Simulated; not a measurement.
Given this structure, coordinates from a relaxation with DFT PBE, scalar-relativistic, plane waves, PAW; the starting structure was generated, so it need not be a known form of this composition, written in its standard cell:

```cif
data_structure
_symmetry_space_group_name_H-M 'P6_3/mmc'
_symmetry_Int_Tables_number 194
_cell_length_a 2.7481
_cell_length_b 2.7481
_cell_length_c 4.4522
_cell_angle_alpha 90.000
_cell_angle_beta 90.000
_cell_angle_gamma 120.000
_cell_volume 29.12
loop_
_atom_site_label
_atom_site_type_symbol
_atom_site_symmetry_multiplicity
_atom_site_Wyckoff_symbol
_atom_site_fract_x
_atom_site_fract_y
_atom_site_fract_z
_atom_site_occupancy
Ir1 Ir 2 d 0.33333 0.66667 0.75000 1
```

Question: What does the kinematic electron diffraction pattern along [311] look like at 120 kV (B = 0.3 Å²)?

Answer: The spots form an oblique net whose two shortest vectors correspond to d = 2.10 Å and 1.63 Å, 87.5° apart. They are 0 -1 1 and -1 1 2. The pattern has symmetry 2. A glide plane extinguishes reflections such as 1 -2 -1, 2 -1 -5; reflections such as 0 3 -3 are allowed by the space group but vanish because the atoms sit on special positions.

Strongest reflections with d > 0.80 Å, one of each family (|F|² from tabulated Gaussian fits of the electron scattering factors, times a small damping for the curvature of the Ewald sphere):

```
    hkl  d (Å)  I (strongest = 100)
 0 1 -1  2.099                  100
 1 0 -3  1.259                   36
1 -1 -2  1.626                   21
 1 1 -4  0.865                   18
 0 2 -2  1.049                    8
 1 -3 0  0.900                    5
```

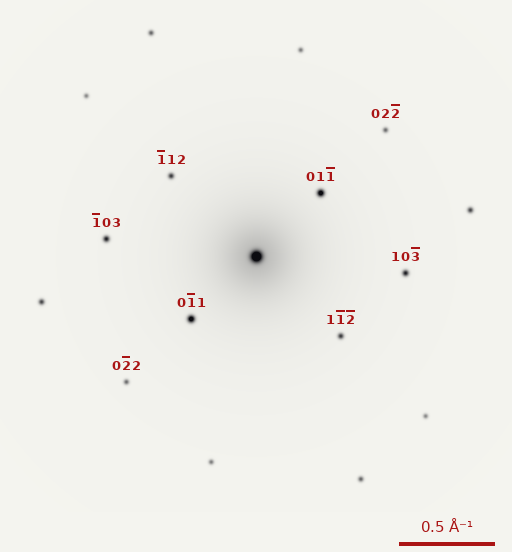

Calculated pattern, seen from the source side with [311] pointing towards the source.

The PBE cell relaxation behind this (2 atoms in its input) needed 24 s (wall time) on 2 threads (processor not recorded). The program was a development build.
